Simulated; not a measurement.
**Geometry relaxation, with input and output: BN (part 2 of 2)**

BN (R-3m, 2 atoms in the cell); DFT r2SCAN, scalar-relativistic, plane waves, PAW, no spin polarisation; cutoff 500 eV, 36×36×36 k-mesh, Gaussian smearing of 0.1 eV. The structure was built on a prototype by a generator; it need not be a known phase. It belongs to a series of runs on one base structure; here: CuPt (L1_1) type (R-3m, No. 166).

Geometry of the input (Å; fractional positions):
```
0.9041  0.5220  6.6711
-0.9041  0.5220  6.6711
0.0000  -1.0440  6.6711
B  0.0000  0.0000  0.0000
N  0.5000  0.5000  0.5000
```

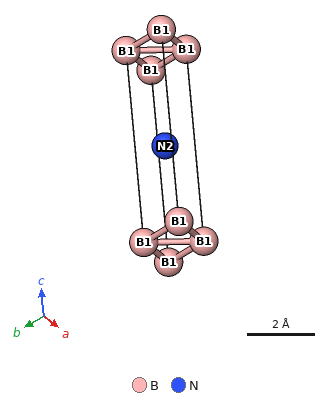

**Figure 1.** The geometry at step 1 of the log (ball-and-stick view of the reduced cell, seen at an oblique angle; atoms are numbered from 1 in the order of the input).

## What the program printed, continued
```
SCF iter   1: F=—  HF=-535.949472 eV  |F-HF|=—  |Δ(HF+E_count)|=         —  Δρ=1.82e-3  dr2=4.10e-3  dr2_τ=6.79e-5  ethr=5.11e-5  ⟨swp⟩=1.0  Hψ=261758  notcnv=0
preconditioner: auto → none  [metal: Δε(μ)=0.000 eV  Ē_g=14.863 eV  σ=0.100 eV  W_gap=0.00  n_scr=4 (ndim 8)  ℏωp=24.2 eV  f_vac=0.000  D(μ)=1.02/eV (n_scr^D=6)]
SCF iter   2: F=—  HF=-535.960412 eV  |F-HF|=—  |Δ(HF+E_count)|=   1.09e-2  Δρ=1.46e-2  dr2=2.13e-1  dr2_τ=3.81e-3  ethr=5.11e-5  ⟨swp⟩=2.4  Hψ=53395  notcnv=0  recentre
SCF iter   3: F=—  HF=-535.949314 eV  |F-HF|=—  |Δ(HF+E_count)|=   1.11e-2  Δρ=6.24e-4  dr2=5.27e-4  dr2_τ=4.91e-6  ethr=5.11e-5  ⟨swp⟩=1.5  Hψ=54304  notcnv=0
SCF iter   4: F=—  HF=-535.949269 eV  |F-HF|=—  |Δ(HF+E_count)|=   4.48e-5  Δρ=2.83e-4  dr2=1.45e-5  dr2_τ=3.13e-7  ethr=6.58e-6  ⟨swp⟩=1.0  Hψ=40184  notcnv=0
SCF iter   5: F=—  HF=-535.949283 eV  |F-HF|=—  |Δ(HF+E_count)|=   1.33e-5  Δρ=4.46e-4  dr2=1.88e-4  dr2_τ=2.81e-6  ethr=1.82e-7  ⟨swp⟩=2.3  Hψ=45101  notcnv=0
SCF iter   6: F=—  HF=-535.949272 eV  |F-HF|=—  |Δ(HF+E_count)|=   1.02e-5  Δρ=2.35e-4  dr2=5.37e-5  dr2_τ=5.70e-7  ethr=1.82e-7  ⟨swp⟩=1.0  Hψ=33864  notcnv=0
SCF iter   7: F=-535.949268 eV  HF=-535.949268 eV  |F-HF|=3.22e-8  |Δ(HF+E_count)|=   4.29e-6  Δρ=6.99e-6  dr2=3.73e-8  dr2_τ=2.34e-10  ethr=2.50e-9  ⟨swp⟩=7.8  Hψ=216891  notcnv=0
SCF 2 converged in 7 iterations: F = -535.949268 eV  dr2 = 3.73e-8
relax step   2: F+E_penalty+E_count = -535.94926804 eV  Δ(F+E_penalty+E_count) = -4.745e-4 eV  max|allowed force component| = 8.204e-29 eV/Å  Δτ_max = 0.0000 Å  P = -0.684 GPa  Ω = 18.794 Å³  energy of the carried Pulay correction = +3.044e-5 eV  (7 SCF iters, dr2 threshold 2.00e-7 eV, accepted)
Crystal: 2 atoms, lattice volume = 18.684 Å³
Basis set: ecut = 500 eV, 481 PW (Γ), FFT grids on a1−a2, a2, −a2+a3, exchange–correlation on 60×200×60 points (64 copies of the dense FFT grid, shifted against one another)
iter 1 solved again at ethr=6.79e-5 eV; its pass at ethr=3.10e-3 eV (dr2=5.44e-3 eV) is discarded
SCF iter   1: F=—  HF=-535.949767 eV  |F-HF|=—  |Δ(HF+E_count)|=         —  Δρ=2.10e-3  dr2=5.45e-3  dr2_τ=9.23e-5  ethr=6.79e-5  ⟨swp⟩=1.0  Hψ=262581  notcnv=0
preconditioner: auto → none  [metal: Δε(μ)=0.001 eV  Ē_g=14.915 eV  σ=0.100 eV  W_gap=0.01  n_scr=4 (ndim 8)  ℏωp=24.3 eV  f_vac=0.000  D(μ)=1.01/eV (n_scr^D=6)]
SCF iter   2: F=—  HF=-535.964259 eV  |F-HF|=—  |Δ(HF+E_count)|=   1.45e-2  Δρ=1.65e-2  dr2=2.70e-1  dr2_τ=4.88e-3  ethr=6.79e-5  ⟨swp⟩=2.4  Hψ=55071  notcnv=0  recentre
SCF iter   3: F=—  HF=-535.949547 eV  |F-HF|=—  |Δ(HF+E_count)|=   1.47e-2  Δρ=7.13e-4  dr2=6.79e-4  dr2_τ=6.44e-6  ethr=6.79e-5  ⟨swp⟩=1.5  Hψ=57843  notcnv=0
SCF iter   4: F=—  HF=-535.949489 eV  |F-HF|=—  |Δ(HF+E_count)|=   5.73e-5  Δρ=3.54e-4  dr2=2.69e-5  dr2_τ=5.34e-7  ethr=8.48e-6  ⟨swp⟩=1.0  Hψ=38633  notcnv=0
SCF iter   5: F=—  HF=-535.949506 eV  |F-HF|=—  |Δ(HF+E_count)|=   1.67e-5  Δρ=5.22e-4  dr2=2.50e-4  dr2_τ=3.76e-6  ethr=3.37e-7  ⟨swp⟩=2.2  Hψ=44293  notcnv=0
SCF iter   6: F=—  HF=-535.949493 eV  |F-HF|=—  |Δ(HF+E_count)|=   1.33e-5  Δρ=2.75e-4  dr2=7.23e-5  dr2_τ=7.33e-7  ethr=3.37e-7  ⟨swp⟩=1.0  Hψ=33849  notcnv=0
SCF iter   7: F=-535.949487 eV  HF=-535.949487 eV  |F-HF|=7.97e-8  |Δ(HF+E_count)|=   5.72e-6  Δρ=1.01e-5  dr2=8.86e-8  dr2_τ=3.55e-10  ethr=2.50e-9  ⟨swp⟩=8.2  Hψ=221571  notcnv=0
SCF 3 converged in 7 iterations: F = -535.949487 eV  dr2 = 8.86e-8
relax step   3: F+E_penalty+E_count = -535.94948691 eV  Δ(F+E_penalty+E_count) = -2.189e-4 eV  max|allowed force component| = 4.207e-30 eV/Å  Δτ_max = 0.0000 Å  P = +0.007 GPa  Ω = 18.684 Å³  energy of the carried Pulay correction = +6.558e-5 eV  (7 SCF iters, dr2 threshold 2.00e-7 eV, accepted)
Initial wavefunctions: pseudopotential atomic-orbital guess (no wavefunctions were taken with the density)
iter 1 solved again at ethr=3.14e-8 eV; its pass at ethr=3.10e-3 eV (dr2=2.51e-6 eV) is discarded
SCF iter   1: F=—  HF=-535.949424 eV  |F-HF|=—  |Δ(HF+E_count)|=         —  Δρ=2.22e-5  dr2=9.37e-8  dr2_τ=1.79e-8  ethr=3.14e-8  ⟨swp⟩=3.1  Hψ=334222  notcnv=0
preconditioner: auto → none  [metal: Δε(μ)=0.001 eV  Ē_g=14.915 eV  σ=0.100 eV  W_gap=0.00  n_scr=4 (ndim 8)  ℏωp=24.3 eV  f_vac=0.000  D(μ)=1.06/eV (n_scr^D=6)]
SCF iter   2: F=—  HF=-535.949424 eV  |F-HF|=—  |Δ(HF+E_count)|=   1.80e-7  Δρ=5.09e-5  dr2=2.41e-6  dr2_τ=5.34e-8  ethr=1.17e-9  ⟨swp⟩=2.1  Hψ=44288  notcnv=0
SCF iter   3: F=—  HF=-535.949424 eV  |F-HF|=—  |Δ(HF+E_count)|=   1.80e-7  Δρ=9.85e-6  dr2=1.07e-8  dr2_τ=1.40e-9  ethr=1.17e-9  ⟨swp⟩=1.9  Hψ=41217  notcnv=0
SCF iter   4: F=—  HF=-535.949424 eV  |F-HF|=—  |Δ(HF+E_count)|=   4.01e-9  Δρ=1.32e-6  dr2=7.59e-11  dr2_τ=2.99e-11  ethr=1.34e-10  ⟨swp⟩=1.1  Hψ=34793  notcnv=0
SCF iter   5: F=-535.949424 eV  HF=-535.949424 eV  |F-HF|=1.02e-12  |Δ(HF+E_count)|=  1.22e-10  Δρ=1.75e-7  dr2=1.87e-12  dr2_τ=4.46e-13  ethr=1.00e-12  ⟨swp⟩=5.8  Hψ=129301  notcnv=0
SCF 4 converged in 5 iterations: F = -535.949424 eV  dr2 = 1.87e-12
relax step   4: F+E_penalty+E_count = -535.94942404 eV  Δ(F+E_penalty+E_count) = +6.286e-5 eV  max|allowed force component| = 4.207e-30 eV/Å  Δτ_max = 0.0000 Å  P = +0.003 GPa  Ω = 18.684 Å³  stress off target by 3.21e-3 GPa  SCF on the basis re-selected at this cell (its energy is not comparable with the rows above)  (5 SCF iters)
basis re-selected at this cell: Δ(F+E_penalty+E_count) = +6.286e-5 eV, ΔP = -0.004 GPa vs the last step (what re-selecting the basis moved, of the pressure what is left beyond the Pulay correction that the steps carried, after the strain that the cell walked since its last selection, with what the two solves' SCF thresholds leave and, on support functions, any second-order correction that the steps lacked; it is no measure of the basis error at this ecutwfc). This SCF's stress stands 3.21e-3 GPa from its target on what of the cell is left free (relax.cell.stress_tol is 5.00e-2 GPa) and its largest allowed force component is 4.21e-30 eV/Å (relax.f_tol is 1.00e-2 eV/Å): within both
SCF converged after 5 iterations
Free energy (F): -535.949424 eV
Harris-Foulkes:  -535.949424 eV  (|F-HF|=1.02e-12)
Internal energy: -535.944102 eV  (E = F + TS)
E sigma→0 (E₀):  -535.946763 eV
Entropy (-TS):   -0.005322 eV (-2.661 meV/atom)
Fermi energy:    6.562315 eV
--- Per-component energies (eV) ---
  E_band       = -17.144926
  E_kinetic    = 170.971636
  E_local      = -359.444403  (includes V_loc(G=0)·N_el)
  E_nonlocal   = 57.285962
  E_hartree    = 124.550659
  E_xc         = -88.023872
  E_vxc        = -122.598733  (∫ρ·V_xc dr)
  E_paw        = -206.747330  (= ΣΔE_a)
  E_vpaw       = -19.690971  (= ΣTr[D̂ρ^β])
  E_aug_tail   = 0.000011  (compensation charges beyond the density's cutoff)
  E_vtau       = 7.230274  (kinetic-family band-sum trace: ∫τ·v_τ [+ j·A + Jᵃ·Aᵃ] dr)
  E_ewald      = -234.488758
  E_core_change = -0.048007  (= ΣΔE_core)
  E_smearing   = -0.005322  (= −TS)
  E_closure    = 0.000000  (closes the sum)
  Σ components = -535.949424   (vs F -535.949424, Δ=0.00e0)
--- Forces (eV/Å), atoms counted from 1 ---
  atom   1  B     -0.00000000     0.00000000    -0.00000000
  atom   2  N      0.00000000     0.00000000    -0.00000000
  max |Σ_I F_I| component: 2.52e-29 eV/Å
--- Stress (GPa, compression-positive) ---
        0.002755      -0.000000       0.000000
       -0.000000       0.002755      -0.000000
        0.000000      -0.000000       0.003213
  P = ⅓ Tr σ = 0.0029 GPa (0.029 kbar)
--- Band table (eV; the first three rows and the last of 4237) ---
  k-point 0: bands = ["-16.7224", "-10.1726", "-1.7147", "0.7884", "11.5887", "16.2599", "16.2599", "19.1005"]
  k-point 1: bands = ["-16.6828", "-10.1371", "-1.6711", "0.8318", "11.6307", "16.1472", "16.2165", "19.1348"]
  k-point 2: bands = ["-16.5642", "-10.0307", "-1.5406", "0.9618", "11.7562", "15.8134", "16.0888", "19.2372"]
  k-point 4236: bands = ["-16.7213", "-10.1908", "-1.0044", "-0.1751", "14.0072", "15.4107", "16.2599", "16.2599"]
--- Relaxed structure (3 steps of the walk, 3 accepted, 1 SCFs on fresh bases) ---
  F+E_penalty+E_count = -535.94942404 eV   max|allowed force component| = 4.207e-30 eV/Å   (the final SCF, on the basis selected at the relaxed cell)
  cell:  # Å, volume = 18.6840 Å³
    - [0.9016487492412222, 0.5205671480723354, 6.634439028309345]
    - [-0.9016487492412222, 0.5205671480723354, 6.634439028309345]
    - [-1.3387058000712835e-32, -1.0411342961943937, 6.634439028305443]
  atoms:
    - { symbol: B, position: [1.5170752106933867e-45, 1.5170752106933867e-45, 1.5170752106207318e-45] }
    - { symbol: N, position: [0.5, 0.5, 0.5] }
```

## Trajectory as extended XYZ (Å, eV, eV/Å), 4 frames, from step=1 to step=4
```
2
Lattice="0.9041 0.5220 6.6711 -0.9041 0.5220 6.6711 0.0000 -1.0440 6.6711" Properties=species:S:1:pos:R:3:forces:R:3 step=1 energy=-535.94879 pressure_GPa=-1.25
B     0.0000    0.0000    0.0000    0.0000   0.0000   0.0000
N     0.0000    0.0000   10.0066    0.0000   0.0000   0.0000
2
Lattice="0.9030 0.5213 6.6537 -0.9030 0.5213 6.6537 0.0000 -1.0427 6.6537" Properties=species:S:1:pos:R:3:forces:R:3 step=2 energy=-535.94927 pressure_GPa=-0.68
B     0.0000    0.0000    0.0000    0.0000   0.0000   0.0000
N     0.0000    0.0000    9.9805    0.0000   0.0000   0.0000
2
Lattice="0.9016 0.5206 6.6344 -0.9016 0.5206 6.6344 0.0000 -1.0411 6.6344" Properties=species:S:1:pos:R:3:forces:R:3 step=3 energy=-535.94949 pressure_GPa=0.01
B     0.0000    0.0000    0.0000    0.0000   0.0000   0.0000
N     0.0000    0.0000    9.9517    0.0000   0.0000   0.0000
2
Lattice="0.9016 0.5206 6.6344 -0.9016 0.5206 6.6344 0.0000 -1.0411 6.6344" Properties=species:S:1:pos:R:3:forces:R:3 step=4 energy=-535.94942 pressure_GPa=0.00
B     0.0000    0.0000    0.0000    0.0000   0.0000   0.0000
N     0.0000    0.0000    9.9517    0.0000   0.0000   0.0000
```

## Summary

- outcome: converged
- space group (tolerance 0.01 Å): R-3m (166)
- electrons treated: 8
- free energy: −535.9494 eV
- Fermi energy: 6.562 eV
- gap on the k-point mesh: none (metallic)
- pressure: 0.00 GPa
- final volume: 18.68 Å³
- largest force (length of the vector) at the end: under 0.001 eV/Å
- final cell: a = 6.716 Å, b = 6.716 Å, c = 6.716 Å, α = 15.43°, β = 15.43°, γ = 15.43°
- hardware: 1 thread of Arm Neoverse V2, 24 GiB of memory available, shared host
- wall time: 8.1 min
- peak memory: 1.4 GiB
